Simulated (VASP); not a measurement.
**Run report: InAs, single-point calculation**

InAs (I-4m2, 2 atoms in the cell), computed with DFT, plane waves, PAW, settings varied from a PBE run (VASP 6.6.1).

The structure was built on a prototype by a generator. The geometry comes from this level: r2SCAN (a point of a series of strains).

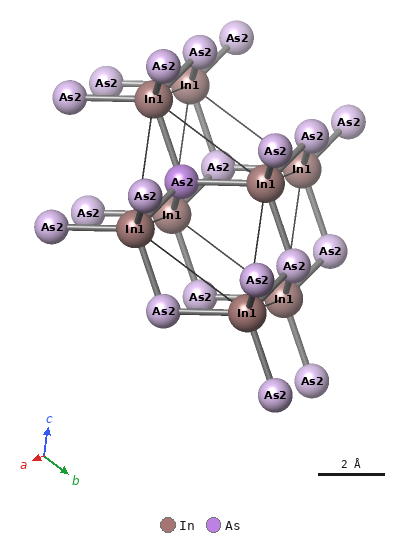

The structure (ball-and-stick view of the reduced cell, seen slightly off an axis; neighbours outside the cell are drawn fainter; atoms are numbered from 1 in the order of the input). Near neighbours in the crystal (not all of them lie inside the picture): In has 4 As at 2.65 Å; As has 4 In at 2.65 Å.

### INCAR
```
ENCUT = 520.000000
SIGMA = 0.020000
EDIFF = 1.00e-07
GGA = PE
PREC = Accurate
IBRION = -1
ISIF = 2
ISMEAR = -1
NBANDS = 16
NELM = 120
NSW = 0
LASPH = .TRUE.
LCHARG = .FALSE.
LWAVE = .FALSE.
LREAL = .FALSE.
AMIX = 0.2
BMIX = 0.0001
ALGO = Damped
TIME = 0.4
```

### KPOINTS
```
KPOINTS created by Atomic Simulation Environment
0
Gamma
8 8 8
0 0 0
```

### POSCAR
```
In As
 1.0000000000000000
     0.0000000000000000    3.0545904709000000    3.0698634232000002
     3.0545904709000000    0.0000000000000000    3.0698634232000002
     3.0545904709000000    3.0545904709000000    0.0000000000000000
 In  As
   1   1
Cartesian
  0.0000000000000000  0.0000000000000000  0.0000000000000000
  1.5272952354500000  1.5272952354500000  1.5349317115999996
```

Run as:
```bash
mpirun -np 1 vasp_std
```

### OSZICAR
```
N       E                     dE             d eps       ncg     rms           ort
DAV:   1     0.179030391108E+03    0.17903E+03   -0.81355E+03   944   0.139E+03
DAV:   2     0.466010491588E+02   -0.13243E+03   -0.12747E+03   944   0.342E+02
DAV:   3     0.532422468938E+01   -0.41277E+02   -0.39956E+02   944   0.177E+02
DAV:   4    -0.449741839572E+01   -0.98216E+01   -0.96987E+01   944   0.987E+01
DAV:   5    -0.774372172126E+01   -0.32463E+01   -0.32222E+01   944   0.451E+01
SDA:   6    -0.725812619716E+01    0.48560E+00   -0.54418E+00   944   0.136E+01   0.000E+00
DMP:   7    -0.755256683288E+01   -0.29444E+00   -0.21919E+00   944   0.505E+00   0.113E+00
DMP:   8    -0.767173149586E+01   -0.11916E+00   -0.32495E-01   944   0.644E-01   0.441E-01
DMP:   9    -0.768547870151E+01   -0.13747E-01   -0.24787E-01   944   0.677E-01  -0.151E-01
DMP:  10    -0.769738431299E+01   -0.11906E-01   -0.69524E-02   944   0.188E-01  -0.377E-02
DMP:  11    -0.770191518275E+01   -0.45309E-02   -0.39927E-02   944   0.810E-02   0.492E-02
DMP:  12    -0.770390119955E+01   -0.19860E-02   -0.11974E-02   944   0.301E-02  -0.466E-04
DMP:  13    -0.770469170375E+01   -0.79050E-03   -0.60584E-03   944   0.116E-02   0.933E-03
DMP:  14    -0.770503348521E+01   -0.34178E-03   -0.21506E-03   944   0.476E-03   0.162E-03
DMP:  15    -0.770517336455E+01   -0.13988E-03   -0.96048E-04   944   0.176E-03   0.169E-03
DMP:  16    -0.770523166412E+01   -0.58300E-04   -0.51036E-04   944   0.104E-03   0.623E-04
DMP:  17    -0.770527177051E+01   -0.40106E-04   -0.27735E-04   944   0.427E-04   0.697E-04
DMP:  18    -0.770529278885E+01   -0.21018E-04   -0.14427E-04   944   0.244E-04   0.306E-04
DMP:  19    -0.770530465470E+01   -0.11866E-04   -0.92100E-05   944   0.139E-04   0.239E-04
DMP:  20    -0.770531186194E+01   -0.72072E-05   -0.57289E-05   944   0.874E-05   0.146E-04
DMP:  21    -0.770531684915E+01   -0.49872E-05   -0.34478E-05   944   0.485E-05   0.986E-05
DMP:  22    -0.770531985070E+01   -0.30015E-05   -0.21121E-05   944   0.298E-05   0.601E-05
DMP:  23    -0.770532151265E+01   -0.16620E-05   -0.11898E-05   944   0.163E-05   0.352E-05
DMP:  24    -0.770532255260E+01   -0.10399E-05   -0.63500E-06   944   0.829E-06   0.199E-05
DMP:  25    -0.770532308050E+01   -0.52790E-06   -0.31810E-06   944   0.402E-06   0.103E-05
DMP:  26    -0.770532331164E+01   -0.23114E-06   -0.14348E-06   944   0.176E-06   0.479E-06
DMP:  27    -0.770532345467E+01   -0.14302E-06   -0.58184E-07   944   0.703E-07   0.197E-06
DMP:  28    -0.770532347065E+01   -0.15980E-07   -0.21768E-07   944   0.279E-07   0.694E-07
   1 F= -.77053235E+01 E0= -.77052518E+01  d E =-.143266E-03
```

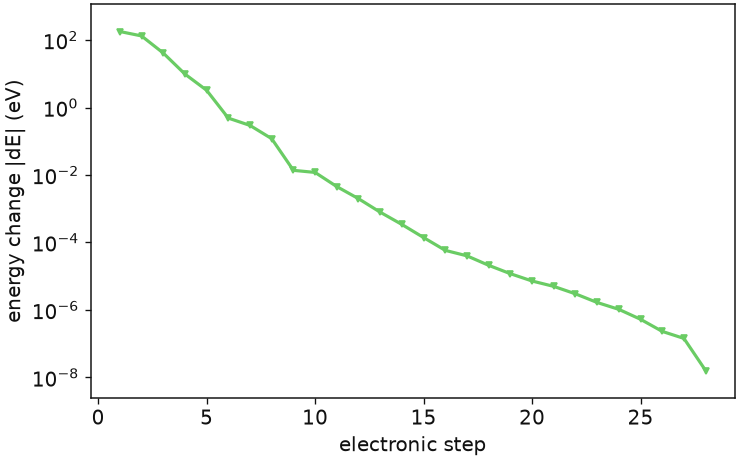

Convergence of the self-consistent field: energy change |dE| against the electronic step. It takes 28 electronic steps.

### Parts of OUTCAR
```
k-points           NKPTS =     59   k-points in BZ     NKDIM =     59   number of bands    NBANDS=     16

   NELECT =      18.0000    total number of electrons

   dimension x,y,z NGX =    32 NGY =   32 NGZ =   32
   dimension x,y,z NGXF=    64 NGYF=   64 NGZF=   64

  energy-cutoff  :      520.00
  volume of cell :       57.29
      direct lattice vectors                 reciprocal lattice vectors
     0.000000000  3.054590471  3.069863423    -0.163688064  0.163688064  0.162873695
     3.054590471  0.000000000  3.069863423     0.163688064 -0.163688064  0.162873695
     3.054590471  3.054590471  0.000000000     0.163688064  0.163688064 -0.162873695

 k-points in reciprocal lattice and weights: KPOINTS created by Atomic Simulation Env
   0.00000000  0.00000000  0.00000000       0.002
   0.12500000  0.00000000  0.00000000       0.016
   0.25000000  0.00000000  0.00000000       0.016
   0.37500000  0.00000000  0.00000000       0.016
   0.50000000  0.00000000  0.00000000       0.008
   0.12500000  0.12500000  0.00000000       0.004
   0.25000000  0.12500000  0.00000000       0.016
   0.37500000  0.12500000  0.00000000       0.016
   0.50000000  0.12500000  0.00000000       0.016
  -0.37500000  0.12500000  0.00000000       0.016
  -0.25000000  0.12500000  0.00000000       0.016
  -0.12500000  0.12500000  0.00000000       0.008
   0.25000000  0.25000000  0.00000000       0.004
   0.37500000  0.25000000  0.00000000       0.016
   0.50000000  0.25000000  0.00000000       0.016
  -0.37500000  0.25000000  0.00000000       0.016
  -0.25000000  0.25000000  0.00000000       0.008
   0.37500000  0.37500000  0.00000000       0.004
   0.50000000  0.37500000  0.00000000       0.016
  -0.37500000  0.37500000  0.00000000       0.008
   0.50000000  0.50000000  0.00000000       0.002
   0.12500000  0.00000000  0.12500000       0.008
   0.25000000  0.00000000  0.12500000       0.031
   0.37500000  0.00000000  0.12500000       0.031
   0.50000000  0.00000000  0.12500000       0.031
  -0.37500000 -0.00000000  0.12500000       0.031
  -0.25000000 -0.00000000  0.12500000       0.031
  -0.12500000 -0.00000000  0.12500000       0.016
   0.37500000  0.25000000  0.12500000       0.016
   0.50000000  0.25000000  0.12500000       0.031
  -0.37500000  0.25000000  0.12500000       0.031
  -0.25000000  0.25000000  0.12500000       0.031
  -0.12500000  0.25000000  0.12500000       0.016
   0.50000000  0.37500000  0.12500000       0.016
  -0.37500000  0.37500000  0.12500000       0.031
  -0.25000000  0.37500000  0.12500000       0.016
  -0.37500000  0.50000000  0.12500000       0.008
   0.25000000  0.00000000  0.25000000       0.008
   0.37500000  0.00000000  0.25000000       0.031
   0.50000000  0.00000000  0.25000000       0.031
  -0.37500000  0.00000000  0.25000000       0.031
  -0.25000000 -0.00000000  0.25000000       0.016
   0.37500000  0.12500000  0.25000000       0.016
   0.50000000  0.12500000  0.25000000       0.031
  -0.37500000  0.12500000  0.25000000       0.016
  -0.37500000  0.37500000  0.25000000       0.016
  -0.25000000  0.37500000  0.25000000       0.031
  -0.12500000  0.37500000  0.25000000       0.016
  -0.25000000  0.50000000  0.25000000       0.008
   0.37500000  0.00000000  0.37500000       0.008
   0.50000000  0.00000000  0.37500000       0.031
  -0.37500000 -0.00000000  0.37500000       0.016
   0.50000000  0.12500000  0.37500000       0.016
  -0.37500000  0.12500000  0.37500000       0.031
  -0.25000000  0.12500000  0.37500000       0.016
  -0.12500000  0.50000000  0.37500000       0.008
   0.50000000  0.00000000  0.50000000       0.004
  -0.37500000  0.12500000  0.50000000       0.008
  -0.25000000  0.25000000  0.50000000       0.004

 E-fermi :   4.1695

 k-point     1 :       0.0000    0.0000    0.0000
  band No.  band energies     occupation
      1     -10.1706      2.00000
      2     -10.1689      2.00000
      3     -10.1689      2.00000
      4     -10.0583      2.00000
      5     -10.0575      2.00000
      6      -7.4819      2.00000
      7       3.7766      2.00000
      8       4.1389      1.64388
      9       4.1623      1.17913
     10       4.1623      1.17909
     11       8.0416      0.00000
     12       8.0416      0.00000
     13       8.0515      0.00000
     14      11.5416      0.00000
     15      13.7015      0.00000
     16      13.7882      0.00000

 k-point     2 :       0.1250    0.0000    0.0000
  band No.  band energies     occupation
      1     -10.1865      2.00000
      2     -10.1648      2.00000
      3     -10.1638      2.00000
      4     -10.0584      2.00000
      5     -10.0575      2.00000
      6      -7.3308      2.00000
      7       2.2452      2.00000
      8       3.9645      1.99993
      9       3.9830      1.99982
     10       5.1456      0.00000
     11       8.1701      0.00000
     12       8.3103      0.00000
     13       8.3157      0.00000
     14      12.3592      0.00000
     15      12.8787      0.00000
     16      12.9348      0.00000

 k-point     3 :       0.2500    0.0000    0.0000
  band No.  band energies     occupation
      1     -10.2252      2.00000
      2     -10.1537      2.00000
      3     -10.1527      2.00000
      4     -10.0574      2.00000
      5     -10.0562      2.00000
      6      -6.9178      2.00000
      7       0.5193      2.00000
      8       3.6028      2.00000
      9       3.6274      2.00000
     10       5.3104      0.00000
     11       8.7290      0.00000
     12       8.7395      0.00000
     13       9.2061      0.00000
     14      12.4627      0.00000
     15      12.6589      0.00000
     16      12.6762      0.00000

 k-point     4 :       0.3750    0.0000    0.0000
  band No.  band energies     occupation
      1     -10.2614      2.00000
      2     -10.1449      2.00000
      3     -10.1439      2.00000
      4     -10.0539      2.00000
      5     -10.0523      2.00000
      6      -6.3948      2.00000
      7      -0.8614      2.00000
      8       3.3097      2.00000
      9       3.3394      2.00000
     10       5.1223      0.00000
     11       8.8252      0.00000
     12       8.8505      0.00000
     13      10.5790      0.00000
     14      12.3096      0.00000
     15      13.5610      0.00000
     16      13.5759      0.00000

 k-point     5 :       0.5000    0.0000    0.0000
  band No.  band energies     occupation
      1     -10.2757      2.00000
      2     -10.1421      2.00000
      3     -10.1411      2.00000
      4     -10.0516      2.00000
      5     -10.0499      2.00000
      6      -6.1204      2.00000
      7      -1.4320      2.00000
      8       3.2018      2.00000
      9       3.2335      2.00000
     10       5.0341      0.00000
     11       8.7951      0.00000
     12       8.8246      0.00000
     13      10.9628      0.00000
     14      13.0090      0.00000
     15      14.7656      0.00000
     16      15.0440      0.00000

 [... the levels of 53 k-points are left out ...]

 k-point    59 :      -0.2500    0.2500    0.5000
  band No.  band energies     occupation
      1     -10.3083      2.00000
      2     -10.1261      2.00000
      3     -10.1036      2.00000
      4     -10.0723      2.00000
      5     -10.0493      2.00000
      6      -5.5697      2.00000
      7      -1.3934      2.00000
      8       1.3494      2.00000
      9       1.4386      2.00000
     10       8.1859      0.00000
     11       8.4130      0.00000
     12       9.0174      0.00000
     13      10.1812      0.00000
     14      13.7684      0.00000
     15      15.6831      0.00000
     16      15.8575      0.00000

  Total        0.6580715      0.6580715      0.6025280      0.0000000      0.0000000      0.0000000
  in kB       18.4046953     18.4046953     16.8512770      0.0000000      0.0000000      0.0000000
  external PRESSURE =      17.8868892 kB  Pullay stress =       0.0000000 kB

 POSITION                                       TOTAL-FORCE (eV/Angst)
 -----------------------------------------------------------------------------------
      0.00000      0.00000      0.00000        -0.000000     -0.000000      0.000000
      1.52730      1.52730      1.53493         0.000000      0.000000     -0.000000
 -----------------------------------------------------------------------------------
    total drift:                               -0.000000     -0.000000      0.000000

  FREE ENERGIE OF THE ION-ELECTRON SYSTEM (eV)
  ---------------------------------------------------
  free  energy   TOTEN  =        -7.7053234706 eV

  energy  without entropy=       -7.7051802051  energy(sigma->0) =       -7.70525184
```

### Results in brief

```tsv
quantity	value
outcome	converged
space group (tolerance 0.01 Å)	I-4m2 (119)
electrons treated	18
free energy	−7.7053 eV
Fermi energy	4.170 eV
band gap	none (metallic)
pressure	1.79 GPa
largest force (length of the vector)	under 0.001 eV/Å
hardware	1 CPU thread, shared host
wall time	53 s
peak memory	0.25 GiB
```

### Remarks

Settings noted for this run: AMIX = 0.2; BMIX = 0.0001; ALGO = Damped; TIME = 0.4.

Hardware used: one MPI rank of Intel Xeon Platinum 8488C. The machine was shared with other jobs.
